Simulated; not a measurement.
System: antifluorite-type Li2O, space group Fm-3m, 3 atoms in the primitive cell, relaxed with r2SCAN; cubic a = 4.573 Å. Starting point: PBE, built-in PAW set, no spin polarisation, no spin-orbit coupling, 6×6×6 k mesh, 420 eV cutoff, fixed occupations. Many-body step: G0W0 with empty bands 177, screening cutoff 220 eV and frequency treatment contour deformation.

In PBE the smallest gap over these k points is 5.05 eV, with direct gaps of 5.49 eV at Γ, 6.49 eV at X and 9.88 eV at L.

What does G0W0 give?

Over the k points that were corrected, the smallest gap goes from 5.05 eV in PBE (Γ to X) to 7.40 eV in G0W0 (Γ to X), a change of +2.35 eV (+47 %). Counted from the valence top, the lowest empty level moves by +2.50 eV at Γ, +2.35 eV at X and +2.81 eV at L; over the 10 points that were corrected the shifts run from +2.35 to +2.81 eV: a spread of 0.46 eV on a mean of 2.60 eV, so one scissor shift describes this level only roughly. The top filled level also moves against the valence top, by −0.17 eV at X. The quasiparticle weight (renormalisation factor) lies between 0.77 and 0.85 for the top filled and first empty levels.

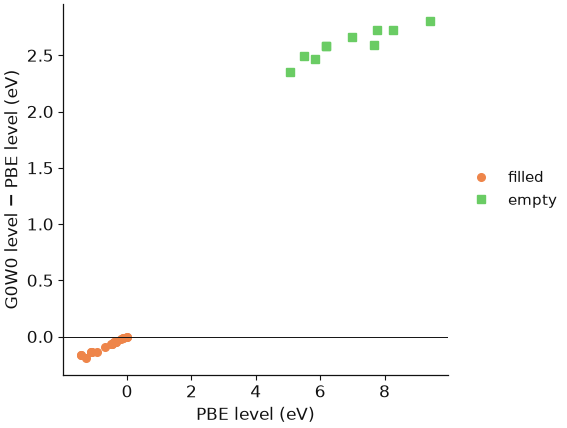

Change of each level from PBE to G0W0 against its PBE energy, both sets counted from their own valence top.

```csv
k point,PBE direct gap (eV),G0W0 direct gap (eV)
Γ,5.49,7.99
X,6.49,9.00
L,9.88,12.75
```

The cell was built by a generator and needn't be a form met in nature. Bands, cutoffs and mesh are finite, so these values aren't at the basis limit.

Timing: the run behind this (3 atoms in its input) needed 28 s of wall time on 4 threads of Arm Neoverse V1, with a peak memory of 0.41 GiB. The command was `dft run input.yaml --threads 4 --pin off --max-ram 7372MiB --backend cpu --events-out ev --progress --plain --runs-dir out`. The host was shared, and the program was a development build.
